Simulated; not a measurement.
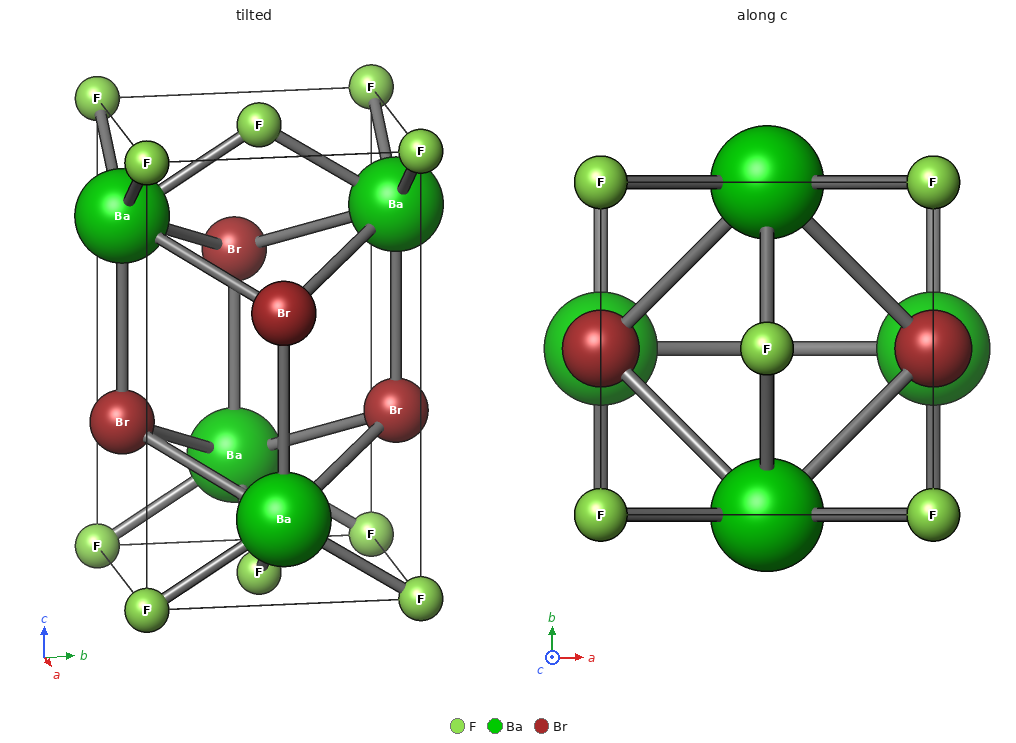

The figure gives a ball-and-stick picture of the atoms, viewed slightly off an axis and along the c axis. The parallelepiped is the conventional unit cell.

BaBrF, PbFCl type, space group P4/nmm (No. 129), a = 4.523 Å, b = 4.523 Å, c = 7.479 Å, α = 90.00°, β = 90.00°, γ = 90.00°. The structure was taken from a structure type filled with these elements by a generator (whether the compound takes this form wasn't checked). Earlier steps of the study may have refined or changed the cell and positions. A calculation with the program used it as input.

This one geometry was computed with an electronic-structure code (DFT, plane waves, PAW) at six levels of theory: PBE, PBE0, PBE with spin-orbit coupling, dielectric-dependent PBE0 (fraction 1/eps_inf of PBE), HSE06 and LDA. It was relaxed beforehand with r2SCAN.

Which level gives the highest pressure at this volume, and what does that say about its equilibrium volume?

Highest: PBE (1.0 GPa) and PBE with spin-orbit coupling (1.0 GPa), which points to the largest equilibrium volume. Lowest, with the smallest volume: LDA (-3.8 GPa). Levels within 0.5 GPa of each other can't be told apart.

How does the band gap change with the level of theory?

LDA: a gap of 4.65 eV, direct; PBE with spin-orbit coupling: a gap of 4.71 eV, direct; PBE: a gap of 4.89 eV, direct; HSE06: a gap of 6.09 eV, direct; PBE0: a gap of 6.81 eV, direct; dielectric-dependent PBE0 (fraction 1/eps_inf of PBE): a gap of 7.26 eV, direct.

Collect the results in a table.

| level | cutoff (eV) | k-mesh of the run's cell | gap (eV) | pressure (GPa) |
| --- | --- | --- | --- | --- |
| PBE | 420 | 6×6×4 | 4.89 | 1.0 |
| PBE0 | 420 | 4×4×2 | 6.81 | 0.2 |
| PBE with spin-orbit coupling | 420 | 6×6×4 | 4.71 | 1.0 |
| dielectric-dependent PBE0 (fraction 1/eps_inf of PBE) | 420 | 4×4×2 | 7.26 | 0.0 |
| HSE06 | 420 | 4×4×2 | 6.09 | 0.3 |
| LDA | 420 | 6×6×4 | 4.65 | -3.8 |

Gaps are taken on the k-mesh, the band path or extra points of each run.

Time and hardware: 6 timed runs behind this (inputs of 6 atoms) took 3.1 to 68 s of wall time each (median 39 s), on 4 threads of Arm Neoverse V1. Of these: LDA single point, 3.1 s; PBE band structure, 5.3 s; HSE06 single point, 53 s; PBE0 single point, 53 s. Launch command: `dft run input.yaml --threads 4 --pin off --max-ram 7372MiB --backend cpu --events-out ev --progress --plain --runs-dir out`. Each time covers all that its run computed. The hosts were shared, and the program was a development build.
